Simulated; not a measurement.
# Ni (charge −4): geometry relaxation (part 1 of 2)

System: Ni (P6₃/mmc, 2 atoms in the cell, total charge −4).
Method: DFT, PBE, plane waves, PAW, spin-polarised.

Some settings of this run were made unusual or wrong on purpose. Figures and captions count atoms from 1; the log counts them from 0 in places.

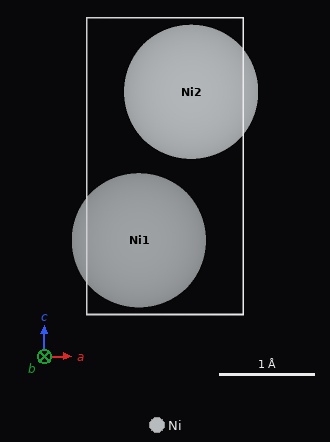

The starting structure (spheres-only view of the cell of the calculation, along the b axis; atoms are numbered from 1 in the order of the input).

Input
```yaml
crystal:
  lattice:
    - [1.9070714746, 0.0, 0.0]
    - [-0.9535357373, 1.6515723438, 0.0]
    - [0.0, 0.0, 3.1260841012]
  atoms:
    - { symbol: Ni, position: [0.3333333333, 0.6666666667, 0.25], spin: 1.0 }
    - { symbol: Ni, position: [0.6666666667, 0.3333333333, 0.75], spin: 1.0 }
magnetization:
  spin_polarized: true
kpoints:
  mp_grid: { grid: [17, 17, 10] }
scf:
  occupations: { method: fermi_dirac, width: 0.08 }
  max_iter: 50
hamiltonian:
  xc: pbe
  pseudopotentials: { kind: paw }
output:
  forces: true
  stress: true
relax:
  f_tol: 0.005
  max_steps: 30
  cell: { stress_tol: 0.64, fix: [volume] }
total_charge: -4
```

Launch command:
```bash
dft run input.yaml --threads 1 --pin off --max-ram 3072MiB --backend cpu --events-out ev --progress --plain --runs-dir out
```

What the program printed
```
The last accepted step is kept in [file] (removed where the run ends without a failure and the disk answers)
Engine: dft, aarch64-unknown-linux-gnu
Pseudopotentials: kind: paw
Pseudopotential: Ni, paw, valence charge 18, recommended cutoff 420 eV (normal), Ni.paw
Functional definition: PBE
  parameter kappa = 0.804
  parameter beta = 0.06672455060314922
  exchange = pbe_x(kappa = kappa, mu = beta*pi^2/3)
  correlation = pbe_c(beta = beta)
Crystal: 2 atoms, lattice volume = 9.846 Å³
Basis set: ecut = 420 eV, 197 PW (Γ), exchange–correlation on 30×30×48 points (8 copies of the dense FFT grid, shifted against one another)
Bands: 26, of which v1, the nominal top of the filled ones, is band 20 counted from 1 (19 counted from 0)
Symmetry: 24 space group operations
Space group: P63/mmc (ITA 194), of the structure as read, at distance tolerance 2.1e-5 Å
Magnetic group: BNS 194.263 (UNI 1493), of the structure as read, at distance tolerance 2.1e-5 Å
k-points: 198 of 2890
Non-local potential: Ni, projectors of the file, l = 0: 3, l = 1: 2, l = 2: 3, l = 3: 1
PAW form: soft (Blöchl's): semilocal exchange-correlation on the pseudo side does not see the compensation charge
PAW one-centre angular grid: Ni, 590 points (default); XC on 64 Gauss nodes
Initial density: superposition of atomic densities (chi_scale 0.1, normalization cell)
Starting moments: Σ|m| = 2 μB on 2 of 2 sites
Initial wavefunctions: pseudopotential atomic-orbital guess
Functional: x = pbe(κ = 0.804, μ = 0.2195149727645171), c = pbe(β = 0.06672455060314922)
SCF iter   1: F=—  HF=-11327.035842 eV  |F-HF|=—  |Δ(HF+E_count)|=         —  Δρ=8.67e-1 (↑8.67e-1 ↓6.45e-1)  dr2=1.01e2  dr2_m=1.49e0  M=0.772 μB ∫|m|=0.772 μB  β_m=0.30  ethr=3.10e-3  ⟨swp⟩=5.4  Hψ=49570  notcnv=0
Mixer restart at iter 1: flushing history
preconditioner: auto → none  [metal: Δε(μ)=0.019 eV  Ē_g=23.668 eV  σ=0.080 eV  W_gap=0.06  n_scr=2 (ndim 8)  ℏωp=58.0 eV  f_vac=0.000  D(μ)=1.06/eV (n_scr^D=22)  sad-step TF]
SCF iter   2: F=—  HF=-11377.214907 eV  |F-HF|=—  |Δ(HF+E_count)|=    5.02e1  Δρ=3.28e-1 (↑3.28e-1 ↓1.02e-1)  dr2=5.48e0  dr2_m=2.76e0  M=0.094 μB ∫|m|=0.094 μB  β_m=0.34  ethr=3.10e-3  ⟨swp⟩=4.1  Hψ=27719  notcnv=0  defer=392
SCF iter   3: F=—  HF=-11421.306659 eV  |F-HF|=—  |Δ(HF+E_count)|=    4.41e1  Δρ=1.95e-1 (↑1.95e-1 ↓6.44e-2)  dr2=1.85e0  dr2_m=1.06e0  M=0.042 μB ∫|m|=0.048 μB  β_m=0.54  ethr=3.10e-3  ⟨swp⟩=3.4  Hψ=21866  notcnv=0  defer=500
SCF iter   4: F=—  HF=-11456.799662 eV  |F-HF|=—  |Δ(HF+E_count)|=    3.55e1  Δρ=1.68e-2 (↑1.40e-2 ↓1.68e-2)  dr2=2.04e-2  dr2_m=2.65e-3  M=0.003 μB ∫|m|=0.010 μB  β_m=0.73  ethr=3.10e-3  ⟨swp⟩=3.6  Hψ=26984  notcnv=0  defer=613
SCF iter   5: F=—  HF=-11457.478469 eV  |F-HF|=—  |Δ(HF+E_count)|=         —  Δρ=2.45e-2 (↑2.13e-2 ↓2.45e-2)  dr2=8.64e-2  dr2_m=3.60e-4  M=0.000 μB ∫|m|=0.001 μB  β_m=0.73  ethr=5.09e-5  ⟨swp⟩=3.2  Hψ=25808  notcnv=0  defer=631
Mixer restart at iter 5: flushing history
SCF iter   6: F=—  HF=-11457.466498 eV  |F-HF|=—  |Δ(HF+E_count)|=   1.20e-2  Δρ=1.60e-2 (↑1.60e-2 ↓1.50e-2)  dr2=3.84e-2  dr2_m=3.06e-5  M=0.000 μB ∫|m|=0.000 μB  β_m=0.60  ethr=5.09e-5  ⟨swp⟩=3.5  Hψ=25514  notcnv=0  defer=631
SCF iter   7: F=—  HF=-11457.451359 eV  |F-HF|=—  |Δ(HF+E_count)|=   1.51e-2  Δρ=2.67e-3 (↑1.91e-3 ↓2.67e-3)  dr2=8.23e-4  dr2_m=1.99e-5  M=0.000 μB ∫|m|=0.000 μB  β_m=0.70  ethr=5.09e-5  ⟨swp⟩=2.9  Hψ=21447  notcnv=0  defer=631
SCF iter   8: F=—  HF=-11457.452574 eV  |F-HF|=—  |Δ(HF+E_count)|=   1.21e-3  Δρ=2.43e-4 (↑1.62e-4 ↓2.43e-4)  dr2=4.31e-6  dr2_m=2.96e-7  M=0.000 μB ∫|m|=0.000 μB  β_m=0.85  ethr=2.06e-6  ⟨swp⟩=1.9  Hψ=13232  notcnv=0  defer=631
SCF iter   9: F=—  HF=-11457.452658 eV  |F-HF|=—  |Δ(HF+E_count)|=   8.41e-5  Δρ=4.12e-5 (↑4.12e-5 ↓2.88e-5)  dr2=2.04e-7  dr2_m=7.65e-9  M=0.000 μB ∫|m|=0.000 μB  β_m=0.90  ethr=1.08e-8  ⟨swp⟩=2.9  Hψ=21509  notcnv=0  defer=631
SCF iter  10: F=—  HF=-11457.452661 eV  |F-HF|=—  |Δ(HF+E_count)|=   3.82e-6  Δρ=1.06e-5 (↑1.06e-5 ↓9.25e-6)  dr2=1.74e-8  dr2_m=6.13e-11  M=0.000 μB ∫|m|=0.000 μB  β_m=0.91  ethr=5.10e-10  ⟨swp⟩=2.4  Hψ=18676  notcnv=0  defer=631
SCF iter  11: F=—  HF=-11457.452661 eV  |F-HF|=—  |Δ(HF+E_count)|=   6.38e-8  Δρ=1.13e-6 (↑1.13e-6 ↓1.09e-6)  dr2=2.17e-10  dr2_m=5.86e-14  M=-0.000 μB ∫|m|=0.000 μB  β_m=0.92  ethr=4.36e-11  ⟨swp⟩=2.7  Hψ=19733  notcnv=0  defer=631
SCF iter  12: F=-11457.452661 eV  HF=-11457.452661 eV  |F-HF|=1.82e-12  |Δ(HF+E_count)|=  5.07e-10  Δρ=1.21e-8 (↑1.14e-8 ↓1.21e-8)  dr2=1.66e-14  dr2_m=6.15e-16  M=-0.000 μB ∫|m|=0.000 μB  ethr=1.00e-12  ⟨swp⟩=2.9  Hψ=40010  notcnv=0
WARN: the starting moments were not kept: the SCF closed with an absolute magnetisation of 7.1e-9 μB, where they sum to 2 μB in size (2 sites). That is at most 0.1 of that sum. Measured as dr2_m measures the in/out step, that magnetisation stands 2.2e-17 eV from none, at or under the dr2_threshold of 1.0e-7 eV: it is no larger than a step whose dr2_m would equal this threshold. The system may hold no moment; this SCF shows only that its start led to no more than that. To try another start: raise the starting moments (crystal.atoms[].spin, magnetization.per_species, magnetization.initial_magnetization, or on a non-collinear deck that types none of these the spinor_matrix: blocks that start its atoms; where the total moment is fixed, keep their sum and leave initial_magnetization as it is; typed ones take the place of any that the run laid by itself, positive ones on a crystal's lanthanoids without a Hubbard term where scf.initial_density.shell_occupations: [] is typed) or, if the notice of its spin-set hold's release reads "site moments contracting" or "site moments show no strong build", lengthen the hold (scf.mixing.spin_hold: { on: { confirm: 4 } }). Each may lead to a state that holds a moment. A second SCF, from the converged charge density, with the starting moments and any scf.initial_density.shell_occupations laid on it anew, would have followed, and was not run: the deck does not ask for one (magnetization.retry_lost_moments is false, the default). To let it run, set magnetization.retry_lost_moments: true and run the deck again, where that key's refused combinations let it; where memory then withholds it, that run's warning says so.
SCF 1 converged in 12 iterations: F = -11457.452661 eV  dr2 = 1.66e-14
  greatest PAW one-centre occupation: 1.067 electrons in one spin orbital (limit 2), on the Ni atom at site 1 (counted from 0), in its partial waves of l = 1
relax step   1: F+E_penalty+E_count = -11457.45266148 eV  Δ(F+E_penalty+E_count) = +0.000e0 eV  max|allowed force component| = 2.776e-16 eV/Å  Δτ_max = 0.0000 Å  P = +693.317 GPa  Ω = 9.846 Å³  fix = [volume]  reactions: volume +693.317 GPa  (12 SCF iters, dr2 threshold 1.00e-7 eV, accepted)
Initial density: handed on by an earlier stage of this run
Starting moments: Σ|m| = 2 μB on 2 of 2 sites; this step starts from the density that it was given
Initial wavefunctions: those handed on with the density
iter 1 solved again at ethr=6.78e-7 eV; its pass at ethr=3.10e-3 eV (dr2=2.71e-4 eV) is discarded
SCF iter   1: F=—  HF=-11457.466179 eV  |F-HF|=—  |Δ(HF+E_count)|=         —  Δρ=2.32e-3 (↑2.32e-3 ↓7.80e-4)  dr2=2.80e-4  dr2_m=1.12e-4  M=-0.000 μB ∫|m|=0.001 μB  β_m=0.30  ethr=6.78e-7  ⟨swp⟩=3.3  Hψ=57158  notcnv=0
preconditioner: auto → none  [insulator: Δε(μ)=0.194 eV  Ē_g=28.471 eV  σ=0.080 eV  W_gap=0.54  n_scr=2 (ndim 8)  ℏωp=58.0 eV  f_vac=0.000  D(μ)=0.06/eV (n_scr^D=0)  ε∞_Penn≈5.1]
SCF iter   2: F=—  HF=-11457.466156 eV  |F-HF|=—  |Δ(HF+E_count)|=   2.30e-5  Δρ=1.55e-3 (↑1.55e-3 ↓5.20e-4)  dr2=1.12e-4  dr2_m=5.55e-5  M=-0.000 μB ∫|m|=0.000 μB  β_m=0.58  ethr=6.78e-7  ⟨swp⟩=1.0  Hψ=10296  notcnv=0
SCF iter   3: F=—  HF=-11457.466171 eV  |F-HF|=—  |Δ(HF+E_count)|=   1.54e-5  Δρ=1.30e-4 (↑5.92e-5 ↓1.30e-4)  dr2=4.60e-7  dr2_m=5.25e-7  M=-0.000 μB ∫|m|=0.000 μB  β_m=0.76  ethr=2.80e-7  ⟨swp⟩=2.0  Hψ=17739  notcnv=0
SCF iter   4: F=—  HF=-11457.466173 eV  |F-HF|=—  |Δ(HF+E_count)|=   1.56e-6  Δρ=6.91e-5 (↑6.81e-5 ↓6.91e-5)  dr2=7.26e-7  dr2_m=1.05e-8  M=-0.000 μB ∫|m|=0.000 μB  β_m=0.60  ethr=5.00e-10  ⟨swp⟩=6.0  Hψ=47830  notcnv=0
iter 5 did not close the SCF: its close was put off for a magnetic moment that had not settled (scf_convergence_deferred on its scf_iter line)
SCF iter   5: F=-11457.466172 eV  HF=-11457.466172 eV  |F-HF|=2.36e-9  |Δ(HF+E_count)|=   3.55e-7  Δρ=8.43e-6 (↑8.43e-6 ↓5.13e-6)  dr2=5.72e-9  dr2_m=5.03e-10  M=0.000 μB ∫|m|=0.000 μB  β_m=0.69  ethr=5.00e-10  ⟨swp⟩=3.9  Hψ=48206  notcnv=0
iter 6 did not close the SCF: its close was put off for a magnetic moment that had not settled (scf_convergence_deferred on its scf_iter line)
SCF iter   6: F=-11457.466172 eV  HF=-11457.466172 eV  |F-HF|=1.82e-12  |Δ(HF+E_count)|=   1.31e-9  Δρ=2.55e-6 (↑2.55e-6 ↓9.14e-7)  dr2=2.03e-10  dr2_m=8.47e-11  M=0.000 μB ∫|m|=0.000 μB  β_m=0.81  ethr=1.43e-11  ⟨swp⟩=2.3  Hψ=32973  notcnv=0
SCF iter   7: F=-11457.466172 eV  HF=-11457.466172 eV  |F-HF|=3.64e-12  |Δ(HF+E_count)|=  1.09e-11  Δρ=2.17e-7 (↑2.17e-7 ↓1.03e-7)  dr2=4.64e-13  dr2_m=2.07e-12  M=0.000 μB ∫|m|=0.000 μB  ethr=1.00e-12  ⟨swp⟩=1.3  Hψ=23991  notcnv=0
the starting moments were not kept: the SCF closed with an absolute magnetisation of 4.9e-7 μB, where they sum to 2 μB in size (2 sites). That is at most 0.1 of that sum. Measured as dr2_m measures the in/out step, that magnetisation stands 8.2e-14 eV from none, at or under the dr2_threshold of 2.0e-7 eV: it is no larger than a step whose dr2_m would equal this threshold.
SCF 2 converged in 7 iterations: F = -11457.466172 eV  dr2 = 4.64e-13
  greatest PAW one-centre occupation: 1.066 electrons in one spin orbital (limit 2), on the Ni atom at site 1 (counted from 0), in its partial waves of l = 1
relax step   2: F+E_penalty+E_count = -11457.46617244 eV  Δ(F+E_penalty+E_count) = -1.351e-2 eV  max|allowed force component| = 2.498e-16 eV/Å  Δτ_max = 0.0000 Å  P = +693.227 GPa  Ω = 9.846 Å³  energy of the carried Pulay correction = +5.604e-5 eV  fix = [volume]  reactions: volume +693.227 GPa  (7 SCF iters, dr2 threshold 2.00e-7 eV, accepted)
iter 1 solved again at ethr=3.51e-7 eV; its pass at ethr=3.10e-3 eV (dr2=1.40e-4 eV) is discarded
```

Time and hardware: the run behind this (2 atoms in its input) took 35 s of wall time on one thread of Arm Neoverse V1, with a peak memory of 0.37 GiB. The host was shared, so the time is rough. The program was a development build.
